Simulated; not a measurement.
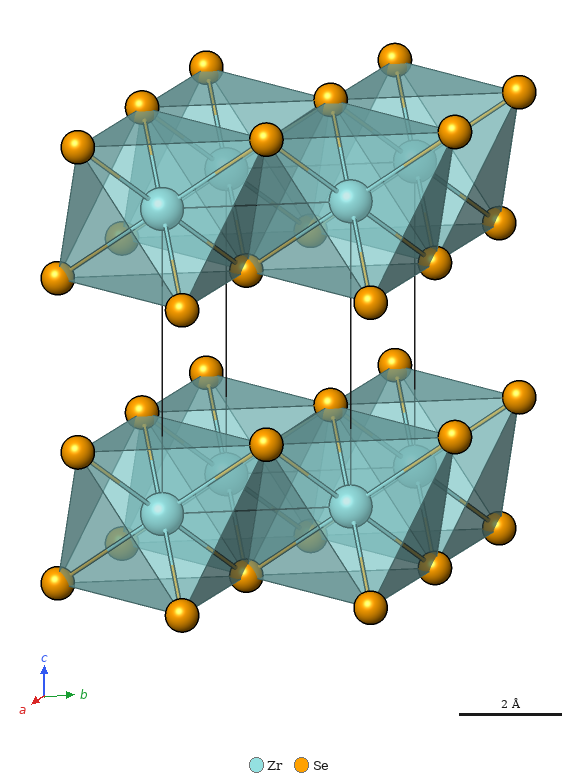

Fig. 1: The structure as given in the input (polyhedral view of the cell of the calculation, seen slightly off an axis; polyhedra are completed across the faces of the cell).

**Run report: ZrSe₂, GW calculation**

ZrSe₂ (P-3m1, 3 atoms in the cell), computed with DFT, PBE, plane waves, PAW, no spin polarisation.

The structure was built on a prototype by a generator. Some settings of this run were made unusual or wrong on purpose. The geometry comes from this level: r2scan-rvv10.

Input file
```yaml
crystal:
  lattice:
    - [3.7881123217, 0.0, 0.0]
    - [-1.8940561609, 3.280601503, 0.0]
    - [0.0, 0.0, 6.1800626954]
  atoms:
    - { symbol: Zr, position: [0.0, 0.0, 0.0] }
    - { symbol: Se, position: [0.3333333333, 0.6666666667, 0.2538098229] }
    - { symbol: Se, position: [0.6666666667, 0.3333333333, 0.7461901771] }
kpoints:
  mp_grid: { grid: [6, 6, 2] }
hamiltonian:
  xc: pbe
scf:
  occupations: { method: fixed }
gw:
  n_empty_bands: 8
  ecut_chi: 80
  qp_bands: [v1, c1]
  qp_kpoints: band_edges
  screening: { model: contour_deformation }
```

Run as:
```bash
dft run input.yaml --threads 4 --pin off --max-ram 3686MiB --backend cpu --events-out ev --progress --plain --runs-dir out
```

Log
```
Engine: dft, aarch64-unknown-linux-gnu
Pseudopotentials: kind: paw
Pseudopotential: Zr, paw, valence charge 12, recommended cutoff 420 eV (normal), Zr.paw
Pseudopotential: Se, paw, valence charge 16, recommended cutoff 420 eV (normal), Se.paw
Functional definition: PBE
  parameter kappa = 0.804
  parameter beta = 0.06672455060314922
  exchange = pbe_x(kappa = kappa, mu = beta*pi^2/3)
  correlation = pbe_c(beta = beta)
Crystal: 3 atoms, lattice volume = 76.801 Å³
Basis set: ecut = 420 eV, 1521 PW (Γ)
Bands: 27, of which v1, the nominal top of the filled ones, is band 22 counted from 1 (21 counted from 0)
Symmetry: 12 space group operations
Space group: P-3m1 (ITA 164), of the structure as read, at distance tolerance 4.3e-5 Å
k-points: 14 of 72
Non-local potential: Zr, projectors of the file, l = 0: 3, l = 1: 2, l = 2: 2, l = 3: 2
Non-local potential: Se, projectors of the file, l = 0: 2, l = 1: 2, l = 2: 3, l = 3: 1
PAW form: soft (Blöchl's): semilocal exchange-correlation on the pseudo side does not see the compensation charge
PAW one-centre angular grid: Zr, 590 points (default); XC on 64 Gauss nodes
PAW one-centre angular grid: Se, 590 points (default); XC on 64 Gauss nodes
Initial density: superposition of atomic densities (neutral atoms: chi_scale 0, normalization atom), corrected by the library's trained network
Initial wavefunctions: pseudopotential atomic-orbital guess
Functional: x = pbe(κ = 0.804, μ = 0.2195149727645171), c = pbe(β = 0.06672455060314922)
SCF iter   1: F=—  HF=-15126.017414 eV  |F-HF|=—  |Δ(HF+E_count)|=         —  Δρ=1.45e-3  dr2=2.14e-3  ethr=1.77e-3  ⟨swp⟩=4.0  Hψ=1356  notcnv=0  defer=23
preconditioner: auto → Resta (q_TF=auto, 2.486 Å⁻¹)  ε∞=5.6  [insulator: Δε(μ)=0.314 eV  Ē_g=7.878 eV  n_scr=22 (ndim 8)  ℏωp=16.9 eV  f_vac=0.059  ε∞_Penn≈5.6]
SCF iter   2: F=—  HF=-15126.016993 eV  |F-HF|=—  |Δ(HF+E_count)|=   4.21e-4  Δρ=7.02e-4  dr2=2.91e-4  ethr=4.86e-6  ⟨swp⟩=2.0  Hψ=828  notcnv=0  defer=40
SCF iter   3: F=—  HF=-15126.017093 eV  |F-HF|=—  |Δ(HF+E_count)|=   9.97e-5  Δρ=3.16e-4  dr2=6.47e-5  ethr=6.62e-7  ⟨swp⟩=3.0  Hψ=669  notcnv=0  defer=32
SCF iter   4: F=—  HF=-15126.017137 eV  |F-HF|=—  |Δ(HF+E_count)|=   4.38e-5  Δρ=8.04e-5  dr2=4.07e-6  ethr=1.47e-7  ⟨swp⟩=2.0  Hψ=476  notcnv=0  defer=18
SCF iter   5: F=—  HF=-15126.017141 eV  |F-HF|=—  |Δ(HF+E_count)|=   4.56e-6  Δρ=2.08e-5  dr2=3.73e-7  ethr=9.26e-9  ⟨swp⟩=2.0  Hψ=458  notcnv=0  defer=19
SCF iter   6: F=-15126.017142 eV  HF=-15126.017142 eV  |F-HF|=3.25e-8  |Δ(HF+E_count)|=   4.14e-7  Δρ=6.48e-6  dr2=3.24e-8  ethr=2.27e-10  ⟨swp⟩=8.0  Hψ=1378  notcnv=0
SCF 1 converged in 6 iterations: F = -15126.017142 eV  dr2 = 3.24e-8
  greatest PAW one-centre occupation: 1.000 electrons in one spin orbital (limit 2), on the Se atom at site 2 (counted from 0), in its partial waves of l = 2
```

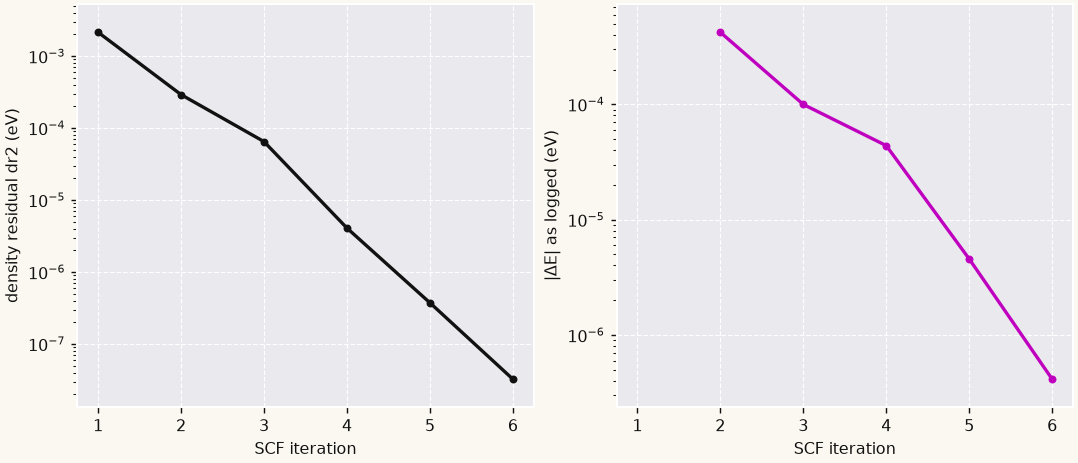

Fig. 2: Convergence of the self-consistent field: density residual dr2 and size of the energy change against the SCF iteration. The residual falls at every step.

```
NSCF: frozen V_eff on 14 k-points
G₀W₀ screening: q 1/14
G₀W₀ screening: q 2/14 (q-point 11)
G₀W₀ screening: q 3/14 (q-point 12)
G₀W₀ screening: q 4/14 (q-point 3)
G₀W₀ screening: q 5/14 (q-point 4)
G₀W₀ screening: q 6/14 (q-point 5)
G₀W₀ screening: q 7/14 (q-point 6)
G₀W₀ screening: q 8/14 (q-point 9)
G₀W₀ screening: q 9/14 (q-point 10)
G₀W₀ screening: q 10/14 (q-point 7)
G₀W₀ screening: q 11/14 (q-point 8)
G₀W₀ screening: q 12/14 (q-point 13)
G₀W₀ screening: q 13/14 (q-point 14)
G₀W₀ screening: q 14/14 (q-point 2)
G₀W₀ self-energy: k 1/8
G₀W₀ self-energy: k 2/8
G₀W₀ self-energy: k 3/8
G₀W₀ self-energy: k 4/8
G₀W₀ self-energy: k 5/8
G₀W₀ self-energy: k 6/8
G₀W₀ self-energy: k 7/8
G₀W₀ self-energy: k 8/8
SCF converged after 6 iterations
Free energy (F): -15126.017142 eV
Harris-Foulkes:  -15126.017142 eV  (|F-HF|=3.25e-8)
Internal energy: -15126.017142 eV  (E = F + TS)
E sigma→0 (E₀):  -15126.017142 eV
Fermi energy:    8.843075 eV
--- Per-component energies (eV) ---
  E_band       = -892.816578
  E_kinetic    = 570.415404
  E_local      = -5837.277971  (includes V_loc(G=0)·N_el)
  E_nonlocal   = -1114.149810
  E_hartree    = 2758.602006
  E_xc         = -371.281294
  E_vxc        = -388.775284  (∫ρ·V_xc dr)
  E_paw        = -6775.228840  (= ΣΔE_a)
  E_vpaw       = 359.764387  (= ΣTr[D̂ρ^β])
  E_aug_tail   = -0.001168  (compensation charges beyond the density's cutoff)
  E_ewald      = -4357.095469
  E_smearing   = -0.000000  (= −TS)
  E_closure    = 0.000000  (closes the sum)
  Σ components = -15126.017142   (vs F -15126.017142, Δ=0.00e0)
--- Band table (eV; the first three rows and the last of 14) ---
  k-point 0: bands = ["-40.6748", "-38.0665", "-38.0665", "-38.0663", "-38.0663", "-38.0616", "-38.0614", "-38.0583", "-38.0583", "-38.0582", "-38.0582", "-18.7246", "-18.6078", "-18.6078", "-4.3926", "-3.1380", "4.1051", "6.1593", "6.1593", "8.7960", "8.7960", "8.8431", "9.8747", "9.8747", "10.3252", "13.0637", "13.0637"]
  k-point 1: bands = ["-40.6748", "-38.0666", "-38.0666", "-38.0662", "-38.0662", "-38.0615", "-38.0615", "-38.0584", "-38.0584", "-38.0581", "-38.0581", "-18.7249", "-18.6078", "-18.6078", "-4.0988", "-3.5489", "5.2672", "6.2116", "6.2116", "6.7011", "8.6136", "8.6136", "9.8460", "9.8460", "10.7309", "13.4801", "13.4801"]
  k-point 2: bands = ["-40.6722", "-38.0666", "-38.0666", "-38.0662", "-38.0657", "-38.0615", "-38.0613", "-38.0583", "-38.0582", "-38.0582", "-38.0581", "-18.7135", "-18.6549", "-18.6179", "-4.1517", "-3.1594", "4.4772", "5.8418", "6.2854", "7.1205", "8.0838", "8.6413", "9.8416", "10.5946", "10.7423", "12.7161", "13.0655"]
  k-point 13: bands = ["-40.6634", "-38.0666", "-38.0665", "-38.0665", "-38.0634", "-38.0611", "-38.0611", "-38.0579", "-38.0579", "-38.0579", "-38.0579", "-18.7350", "-18.7350", "-18.6742", "-3.1890", "-3.1890", "5.1037", "5.1037", "5.4885", "6.4140", "6.8035", "6.8035", "10.6131", "10.9823", "10.9823", "13.6950", "13.6950"]
--- G₀W₀: contour deformation, 7 samples at zero and on the imaginary axis and 1 off it, 72 q-points, 8 empty bands' worth ---
  eigenvalues of the whole cell's RPA ε∞ on this k-mesh (on a slab, of 1 + 4πα/V) = 7.5504, 21.5041, 21.5041; static W/v taken at q = 0 is 0.073239
  bands read: the sum over 30 bands ends inside a degenerate multiplet in 1 slot, whose members it reads at an even weight; the widest, k=0: bands 30 to 31 (counted from 1) at 1/2 each
  gw.qp_kpoints: band_edges: 8 of 14 stored k-points solved, in 1 pass; an edge of the gap read off the rows below is read off those points alone
    valence top: of the k-points left out ik 8 came nearest to being solved in a further pass, in band 22 (counted from 1, as in the quasiparticle table): it holds the edge there only if its correction is more favourable than any solved in that band by at least 0.768 eV; those differ by 0.209 eV
    conduction bottom: of the k-points left out ik 11 came nearest to being solved in a further pass, in band 23 (counted from 1, as in the quasiparticle table): it holds the edge there only if its correction is more favourable than any solved in that band by at least 0.784 eV; those differ by 0.169 eV
  `?` marks the rows in doubt; gw_qp.tsv's column doubts and the gw_qp event give each row's grounds
    ik  band        ε_KS         Σx   Σc(E_QP)       V_xc       Z   E_QP_lin       E_QP  E_QP is
     0    22      8.8431   -17.4880     2.6979   -15.5389  0.7406     9.5786     9.5920  root
     0    23      9.8747   -10.5979    -3.7568   -15.9494  0.7186    11.6043    11.4694  root ?
     1    22      8.6136   -17.3664     2.5844   -15.5309  0.7456     9.3493     9.3625  root
     1    23      9.8460   -10.5226    -3.7504   -15.8602  0.7199    11.5678    11.4332  root ?
     2    22      8.6413   -17.4854     2.7559   -15.4747  0.7356     9.3723     9.3865  root
     2    23      9.8416   -10.3402    -3.5729   -15.4320  0.7215    11.4798    11.3606  root ?
     3    22      8.0042   -16.7504     2.3791   -15.1316  0.7318     8.7492     8.7644  root
     3    23      9.8345   -10.4026    -3.5112   -15.4368  0.7238    11.4759    11.3575  root ?
     4    22      7.5415   -17.0749     2.8376   -14.8611  0.7203     8.1520     8.1654  root
     4    23      9.4873   -10.3104    -3.2051   -14.9667  0.7294    11.0349    10.9385  root
     5    22      7.7287   -17.1840     2.7656   -15.0852  0.7274     8.3816     8.3955  root
     5    23      9.3863   -10.0006    -3.2227   -14.6803  0.7324    10.9382    10.8433  root
     6    22      7.4744   -17.2603     3.0523   -14.7593  0.7192     8.0143     8.0257  root
     6    23      9.3377   -10.4120    -3.0523   -14.8898  0.7314    10.8513    10.7632  root
     7    22      7.8493   -17.4545     3.0206   -15.0604  0.7225     8.4629     8.4758  root
     7    23      9.1330    -9.8913    -3.1356   -14.4660  0.7343    10.6594    10.5721  root
```

What the run reported

| quantity | value |
| --- | --- |
| outcome | converged |
| space group (tolerance 0.01 Å) | P-3m1 (164) |
| electrons treated | 44 |
| free energy | −15126.0171 eV |
| Fermi energy | 8.843 eV |
| gap on the k-point mesh | 0.29 eV |
| quasiparticle gap on the mesh | 0.98 eV |
| hardware | 4 threads of Arm Neoverse V2, 24 GiB of memory available, shared host |
| wall time | 5.2 s (CPU time 16 s) |
| peak memory | 0.34 GiB |

Some settings of this run were drawn to be unusual or wrong. It converged; results that depend on the unusual settings are not reference values. The GW levels are not extrapolated in basis or mesh.
